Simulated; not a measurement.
# A homologous series of junctions, from (CF2)2 chain with isocyanide ends, between Ag (111) faces with adatoms, part 4 of 5

Wanted: G and thermopower along the series, and a fit against length.

DFT PBE, plane waves, PAW; relaxation of a junction, electrodes held but for their tips (the session's first sound run).

So far, conductance of the junction (G₀): step 3 (transmission, 57 atoms, molecule perfluoroalkane C2, isocyanide ends, units 2) 0.0245; step 6 (transmission, 63 atoms, molecule perfluoroalkane C4, isocyanide ends, units 4) 0.0156.

## 8. Relaxing the junction, 69 atoms, molecule perfluoroalkane C6, isocyanide ends, units 6

This step: DFT PBE, plane waves, PAW; relaxation of a junction, electrodes held but for their tips.

System of this step: (CF2)6 chain with isocyanide ends, between Ag (111) faces with adatoms. The cell holds 69 atoms: 47 Ag, 8 C, 2 N and 12 F. Its edges and angles: a = 8.803 Å, b = 8.803 Å, c = 28.784 Å, α = 90.0°, β = 90.0°, γ = 60.0°. Electrodes: Ag (111) 3x3 face with an adatom; the apex atoms were set 14.744 Å apart; the free molecule is [C-]#[N+]C(F)(F)C(F)(F)C(F)(F)C(F)(F)C(F)(F)C(F)(F)[N+]#[C-]. Regions: lower lead, 28 atoms (28 Ag); bridge, 22 atoms (8 C, 2 N and 12 F); upper lead, 19 atoms (19 Ag). The structure is stacked along c, and the current runs across the ab planes.

The bridge and the electrodes' tips relax, while 45 atoms stay at the lead's spacing, so that the ends still repeat as a lead.

The input, input.yaml:

```yaml
crystal:
  lattice:
    - [8.8034794258, 0.0, 0.0]
    - [4.4017397129, 7.6240368244, 0.0]
    - [0.0, 0.0, 28.7840817872]
  atoms:
    - { symbol: Ag, position: [0.833333333, 0.833333333, 0.0] }
    - { symbol: Ag, position: [0.833333333, 0.166666667, 0.0] }
    - { symbol: Ag, position: [0.833333333, 0.5, 0.0] }
    - { symbol: Ag, position: [0.166666667, 0.833333333, 0.0] }
    - { symbol: Ag, position: [0.166666667, 0.166666667, 0.0] }
    - { symbol: Ag, position: [0.166666667, 0.5, 0.0] }
    - { symbol: Ag, position: [0.5, 0.833333333, 0.0] }
    - { symbol: Ag, position: [0.5, 0.166666667, 0.0] }
    - { symbol: Ag, position: [0.5, 0.5, 0.0] }
    - { symbol: Ag, position: [0.944444444, 0.944444444, 0.083240578] }
    - { symbol: Ag, position: [0.944444444, 0.277777778, 0.083240578] }
    - { symbol: Ag, position: [0.944444444, 0.611111111, 0.083240578] }
    - { symbol: Ag, position: [0.277777778, 0.944444444, 0.083240578] }
    - { symbol: Ag, position: [0.277777778, 0.277777778, 0.083240578] }
    - { symbol: Ag, position: [0.277777778, 0.611111111, 0.083240578] }
    - { symbol: Ag, position: [0.611111111, 0.944444444, 0.083240578] }
    - { symbol: Ag, position: [0.611111111, 0.277777778, 0.083240578] }
    - { symbol: Ag, position: [0.611111111, 0.611111111, 0.083240578] }
    - { symbol: Ag, position: [0.055555556, 0.055555556, 0.166481157] }
    - { symbol: Ag, position: [0.055555556, 0.388888889, 0.166481157] }
    - { symbol: Ag, position: [0.055555556, 0.722222222, 0.166481157] }
    - { symbol: Ag, position: [0.388888889, 0.055555556, 0.166481157] }
    - { symbol: Ag, position: [0.388888889, 0.388888889, 0.166481157] }
    - { symbol: Ag, position: [0.388888889, 0.722222222, 0.166481157] }
    - { symbol: Ag, position: [0.722222222, 0.055555556, 0.166481157] }
    - { symbol: Ag, position: [0.722222222, 0.388888889, 0.166481157] }
    - { symbol: Ag, position: [0.722222222, 0.722222222, 0.166481157] }
    - { symbol: Ag, position: [0.5, 0.5, 0.243894895] }
    - { symbol: C, position: [0.431496453, 0.500000047, 0.314561838] }
    - { symbol: "N", position: [0.393609767, 0.500000074, 0.353645016] }
    - { symbol: C, position: [0.346142581, 0.500000089, 0.401314127] }
    - { symbol: F, position: [0.18549919, 0.642643211, 0.409205398] }
    - { symbol: F, position: [0.328142508, 0.357356866, 0.409205422] }
    - { symbol: C, position: [0.482932178, 0.500000217, 0.433405349] }
    - { symbol: F, position: [0.643065169, 0.357347274, 0.424641759] }
    - { symbol: F, position: [0.500412062, 0.642653229, 0.424641731] }
    - { symbol: C, position: [0.432261329, 0.500000304, 0.483666325] }
    - { symbol: F, position: [0.272285953, 0.642464608, 0.492181514] }
    - { symbol: F, position: [0.414749843, 0.357536258, 0.492181537] }
    - { symbol: C, position: [0.567739142, 0.500000162, 0.516333726] }
    - { symbol: F, position: [0.585250562, 0.642464247, 0.507818534] }
    - { symbol: F, position: [0.72771452, 0.357535883, 0.507818529] }
    - { symbol: C, position: [0.517068334, 0.500000165, 0.566594702] }
    - { symbol: F, position: [0.356935413, 0.642653178, 0.57535831] }
    - { symbol: F, position: [0.499588297, 0.357347229, 0.575358311] }
    - { symbol: C, position: [0.653857999, 0.500000145, 0.598685924] }
    - { symbol: F, position: [0.814501366, 0.35735703, 0.590794631] }
    - { symbol: F, position: [0.671858107, 0.642643369, 0.590794669] }
    - { symbol: "N", position: [0.606390815, 0.500000064, 0.646355037] }
    - { symbol: C, position: [0.568503918, 0.500000041, 0.6854382] }
    - { symbol: Ag, position: [0.5, 0.5, 0.756105105] }
    - { symbol: Ag, position: [0.277777778, 0.277777778, 0.833518843] }
    - { symbol: Ag, position: [0.277777778, 0.611111111, 0.833518843] }
    - { symbol: Ag, position: [0.277777778, 0.944444444, 0.833518843] }
    - { symbol: Ag, position: [0.611111111, 0.277777778, 0.833518843] }
    - { symbol: Ag, position: [0.611111111, 0.611111111, 0.833518843] }
    - { symbol: Ag, position: [0.611111111, 0.944444444, 0.833518843] }
    - { symbol: Ag, position: [0.944444444, 0.277777778, 0.833518843] }
    - { symbol: Ag, position: [0.944444444, 0.611111111, 0.833518843] }
    - { symbol: Ag, position: [0.944444444, 0.944444444, 0.833518843] }
    - { symbol: Ag, position: [0.388888889, 0.388888889, 0.916759422] }
    - { symbol: Ag, position: [0.388888889, 0.722222222, 0.916759422] }
    - { symbol: Ag, position: [0.388888889, 0.055555556, 0.916759422] }
    - { symbol: Ag, position: [0.722222222, 0.388888889, 0.916759422] }
    - { symbol: Ag, position: [0.722222222, 0.722222222, 0.916759422] }
    - { symbol: Ag, position: [0.722222222, 0.055555556, 0.916759422] }
    - { symbol: Ag, position: [0.055555556, 0.388888889, 0.916759422] }
    - { symbol: Ag, position: [0.055555556, 0.722222222, 0.916759422] }
    - { symbol: Ag, position: [0.055555556, 0.055555556, 0.916759422] }
kpoints:
  mp_grid: { grid: [2, 2, 1] }
scf:
  occupations: { method: fermi_dirac, width: 0.1 }
hamiltonian:
  xc: pbe
relax:
  constraints:
    - { sites: [0, 1, 2, 3, 4, 5, 6, 7, 8, 9, 10, 11, 12, 13, 14, 15, 16, 17, 18, 19, 20, 21, 22, 23, 24, 25, 26, 51, 52, 53, 54, 55, 56, 57, 58, 59, 60, 61, 62, 63, 64, 65, 66, 67, 68] }
  f_tol: 0.05
  max_steps: 35
```

Run with:

```
$ dft run input.yaml --threads 16 --pin off --max-ram 61440MiB --backend cuda --events-out ev --progress --plain --runs-dir out --max-vram 78GiB
```

Numbers of over 12 decimals in the logs are rounded to 6 here.

The program printed:

```text
[...]
SCF 1 converged in 10 iterations: F = -369210.474799 eV  dr2 = 1.27e-5
[...]
SCF 2 converged in 10 iterations: F = -369210.986809 eV  dr2 = 1.13e-5
[...]
SCF 3 converged in 6 iterations: F = -369211.087758 eV  dr2 = 2.66e-5
[...]
SCF 4 converged in 6 iterations: F = -369211.101406 eV  dr2 = 1.64e-6
[...]
SCF 5 converged in 7 iterations: F = -369211.129495 eV  dr2 = 1.44e-6
[...]
- { symbol: F, position: [0.516384, 0.355169, 0.579890] }
    - { symbol: C, position: [0.667620, 0.500067, 0.604876] }
    - { symbol: F, position: [0.826393, 0.355852, 0.597424] }
    - { symbol: F, position: [0.681860, 0.644476, 0.597463] }
    - { symbol: N, position: [0.615567, 0.499924, 0.650903] }
    - { symbol: C, position: [0.541821, 0.499933, 0.685425] }
[...]
- { symbol: Ag, position: [0.722222, 0.055556, 0.916759422] }
    - { symbol: Ag, position: [0.055556, 0.388889, 0.916759422] }
    - { symbol: Ag, position: [0.055556, 0.722222, 0.916759422] }
    - { symbol: Ag, position: [0.055556, 0.055556, 0.916759422] }
[key lines of the parts left out:]
SCF converged after 7 iterations
```

It took 15 s on 1 × NVIDIA GB200 with 16 threads of Arm Neoverse V2, shared host; peak memory 1.7 GiB.

Relaxation path:

| step | energy less that of the first step (eV) | largest force component (eV/Å) |
| --- | --- | --- |
| 1 | 0.0000 | 2.0480 |
| 2 | -0.5120 | 1.0653 |
| 3 | -0.6130 | 0.3351 |
| 4 | -0.6266 | 0.2273 |
| 5 | -0.6547 | 0.4696 |
| 6 | -0.6690 | 0.4305 |
| 7 | -0.6766 | 0.0983 |
| 8 | -0.6771 | 0.0649 |
| 9 | -0.6777 | 0.0051 |

The atoms that moved most (Å):

| atom | dx | dy | dz | length |
| --- | --- | --- | --- | --- |
| C50 | -0.235 | -0.001 | 0.000 | 0.235 |
| C29 | 0.235 | 0.001 | 0.000 | 0.235 |
| C31 | -0.121 | -0.001 | -0.178 | 0.216 |
| C46 | 0.121 | 0.001 | 0.178 | 0.216 |
| F33 | -0.096 | -0.014 | -0.192 | 0.215 |
| F48 | 0.096 | 0.014 | 0.192 | 0.215 |
| F32 | -0.098 | 0.011 | -0.191 | 0.215 |
| F47 | 0.098 | -0.011 | 0.191 | 0.215 |

The largest force component on a free atom ends at 0.005 eV/Å, under the limit of 0.05. The apex atoms end 14.76 Å apart, and their nearest bridge atoms lie at 2.08 Å (Ag–C) and 2.08 Å (Ag–C).

## 9. The open system, 69 atoms, molecule perfluoroalkane C6, isocyanide ends, units 6

This step: DFT PBE, plane waves, PAW; transmission of a junction between electrodes.

The transmission is computed for this geometry in the same way.

input.yaml, as its differences from that of step 8:

```diff
@@ -33,26 +33,26 @@
     - { symbol: Ag, position: [0.722222222, 0.722222222, 0.166481157] }
-    - { symbol: Ag, position: [0.5, 0.5, 0.243894895] }
-    - { symbol: C, position: [0.431496453, 0.500000047, 0.314561838] }
-    - { symbol: "N", position: [0.393609767, 0.500000074, 0.353645016] }
-    - { symbol: C, position: [0.346142581, 0.500000089, 0.401314127] }
-    - { symbol: F, position: [0.18549919, 0.642643211, 0.409205398] }
-    - { symbol: F, position: [0.328142508, 0.357356866, 0.409205422] }
-    - { symbol: C, position: [0.482932178, 0.500000217, 0.433405349] }
-    - { symbol: F, position: [0.643065169, 0.357347274, 0.424641759] }
-    - { symbol: F, position: [0.500412062, 0.642653229, 0.424641731] }
-    - { symbol: C, position: [0.432261329, 0.500000304, 0.483666325] }
-    - { symbol: F, position: [0.272285953, 0.642464608, 0.492181514] }
-    - { symbol: F, position: [0.414749843, 0.357536258, 0.492181537] }
-    - { symbol: C, position: [0.567739142, 0.500000162, 0.516333726] }
-    - { symbol: F, position: [0.585250562, 0.642464247, 0.507818534] }
-    - { symbol: F, position: [0.72771452, 0.357535883, 0.507818529] }
-    - { symbol: C, position: [0.517068334, 0.500000165, 0.566594702] }
-    - { symbol: F, position: [0.356935413, 0.642653178, 0.57535831] }
-    - { symbol: F, position: [0.499588297, 0.357347229, 0.575358311] }
-    - { symbol: C, position: [0.653857999, 0.500000145, 0.598685924] }
-    - { symbol: F, position: [0.814501366, 0.35735703, 0.590794631] }
-    - { symbol: F, position: [0.671858107, 0.642643369, 0.590794669] }
-    - { symbol: "N", position: [0.606390815, 0.500000064, 0.646355037] }
-    - { symbol: C, position: [0.568503918, 0.500000041, 0.6854382] }
-    - { symbol: Ag, position: [0.5, 0.5, 0.756105105] }
+    - { symbol: Ag, position: [0.5003289075, 0.4999934191, 0.2436300745] }
+    - { symbol: C, position: [0.4581788058, 0.5000674678, 0.3145747374] }
+    - { symbol: "N", position: [0.3844328305, 0.5000756132, 0.3490972511] }
+    - { symbol: C, position: [0.3323800233, 0.4999327063, 0.3951239288] }
+    - { symbol: F, position: [0.1736073942, 0.644148472, 0.4025756019] }
+    - { symbol: F, position: [0.3181396759, 0.3555240519, 0.4025370532] }
+    - { symbol: C, position: [0.4725457012, 0.500012815, 0.4297428861] }
+    - { symbol: F, position: [0.6284984109, 0.3552663862, 0.4201145201] }
+    - { symbol: F, position: [0.4836164219, 0.6448314547, 0.4201103168] }
+    - { symbol: C, position: [0.4293192346, 0.5000151601, 0.4829855804] }
+    - { symbol: F, position: [0.2723198251, 0.6449330003, 0.4917092869] }
+    - { symbol: F, position: [0.4171807099, 0.3551263072, 0.4917073858] }
+    - { symbol: C, position: [0.5706807654, 0.4999848399, 0.5170144196] }
+    - { symbol: F, position: [0.5828192901, 0.6448736928, 0.5082926142] }
+    - { symbol: F, position: [0.7276801749, 0.3550669997, 0.5082907131] }
+    - { symbol: C, position: [0.5274542988, 0.499987185, 0.5702571139] }
+    - { symbol: F, position: [0.3715015891, 0.6447336138, 0.5798854799] }
+    - { symbol: F, position: [0.5163835781, 0.3551685453, 0.5798896832] }
+    - { symbol: C, position: [0.6676199767, 0.5000672937, 0.6048760712] }
+    - { symbol: F, position: [0.8263926058, 0.355851528, 0.5974243981] }
+    - { symbol: F, position: [0.6818603241, 0.6444759481, 0.5974629468] }
+    - { symbol: "N", position: [0.6155671695, 0.4999243868, 0.6509027489] }
+    - { symbol: C, position: [0.5418211942, 0.4999325322, 0.6854252626] }
+    - { symbol: Ag, position: [0.4996710925, 0.5000065809, 0.7563699255] }
     - { symbol: Ag, position: [0.277777778, 0.277777778, 0.833518843] }
@@ -76,3 +76,3 @@
 kpoints:
-  mp_grid: { grid: [2, 2, 1] }
+  mp_grid: { grid: [4, 4, 1] }
 scf:
@@ -81,6 +81,7 @@
   xc: pbe
-relax:
-  constraints:
-    - { sites: [0, 1, 2, 3, 4, 5, 6, 7, 8, 9, 10, 11, 12, 13, 14, 15, 16, 17, 18, 19, 20, 21, 22, 23, 24, 25, 26, 51, 52, 53, 54, 55, 56, 57, 58, 59, 60, 61, 62, 63, 64, 65, 66, 67, 68] }
-  f_tol: 0.05
-  max_steps: 35
+output:
+  transmission: { leads: [[60, 8]], e_range: [-0.7, 0.7], de: 0.035, kmesh: [4, 4] }
+  dos: { projected: true, e_range: [-5, 4] }
+  write_potential: true
+  write_density: true
+  volumetric_format: npy
```

The program printed:

```text
[...]
Crystal: 69 atoms, lattice volume = 1931.931 Å³
Basis set: ecut = 420 eV, 37795 PW (Γ)
Bands: 612, of which v1, the nominal top of the filled ones, is band 510 counted from 1 (509 counted from 0)
Symmetry: 2 space group operations
[...]
k-points: 10 of 16
[...]
transmission: 341 of 370 steps passed
[...]
SCF converged after 14 iterations
[...]
--- Transmission ---
  basis      : 583 plane waves across, 37 finite elements along
  points     : 10, standing for a mesh of 4 x 4
  on the GPU : 10 of these points
[...]
filled         : 34.3 meV under the level at which it is neutral
    channels       : 7.687500e0 a spin
[...]
junction   : crystal 0 to crystal 0, 0.50 to 26.89 Å
    transmission   : 6.158556e-3 a spin
[...]
resistance     : 1.2724e0 Ω µm² beyond half of each lead's own
```

Wall time 2.3 min (1 × NVIDIA GB200 with 16 threads); peak memory 17 GiB.

The conductance is 0.00680 G₀. The conductance is 0.44 times that of the last run that gave one. The lead's Hamiltonian steps by 66.4 meV, which the program calls too much for a lead. The largest term of the program's error estimate is 198 %, from band edges of the leads and from resonances.

## 10. Comparing the runs

Times are for 1 × NVIDIA GB200 with 16 threads of Arm Neoverse V2, shared host. The series side by side:

| no. | molecule | units | transmission at the Fermi level (a spin, zone mean) | potential step in the lower lead (meV) | junction conductance (S/m²) | conductance of the junction (G₀) | resistance-area product beyond the leads (Ω um²) | time | memory (GiB) |
| --- | --- | --- | --- | --- | --- | --- | --- | --- | --- |
| 1 | perfluoroalkane C2, isocyanide ends | 2 | 0.02095 | 65.4 | 2.82e12 | 0.02446 | 0.3530 | 2.5 min | 16 |
| 2 | perfluoroalkane C4, isocyanide ends | 4 | 0.01333 | 66.1 | 1.80e12 | 0.01563 | 0.5532 | 2.7 min | 16 |
| 3 | perfluoroalkane C6, isocyanide ends | 6 | 0.006159 | 66.4 | 7.85e11 | 0.006802 | 1.272 | 2.3 min | 17 |

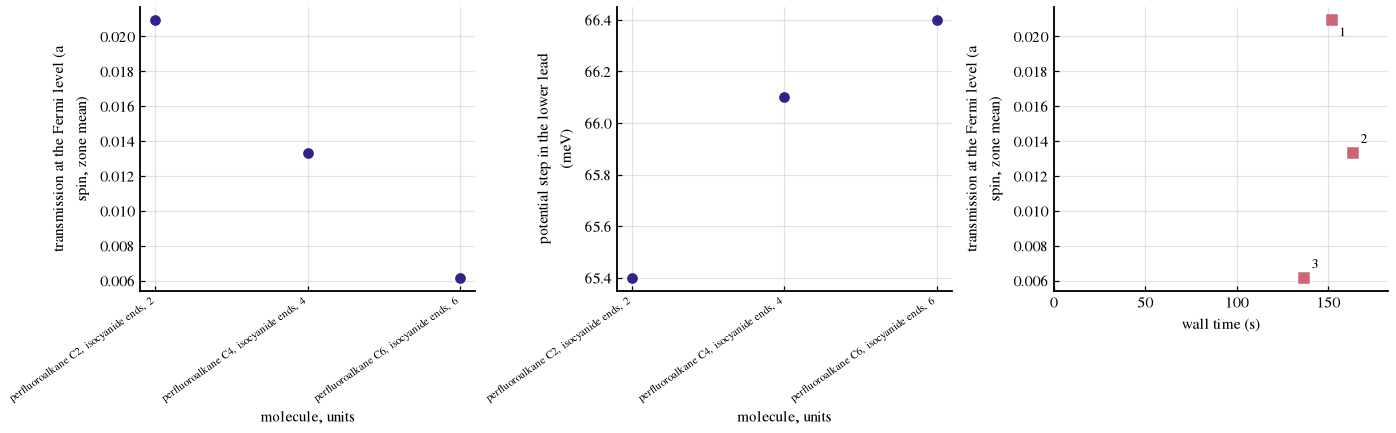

The series as plots; the last panel sets the first result against cost, with the runs numbered as in the table.

(Part 4 of 5 ends here.)

[Logs are printed without paths, hosts, clocks, repeated set-up lines and the standing remarks that a program may print on its own settings, such as how far it seeks lower states.]

[Hosts, paths, dates, database ids (printed as entryN), source tags and the programs' standing remarks are cut or masked in the printed files.]
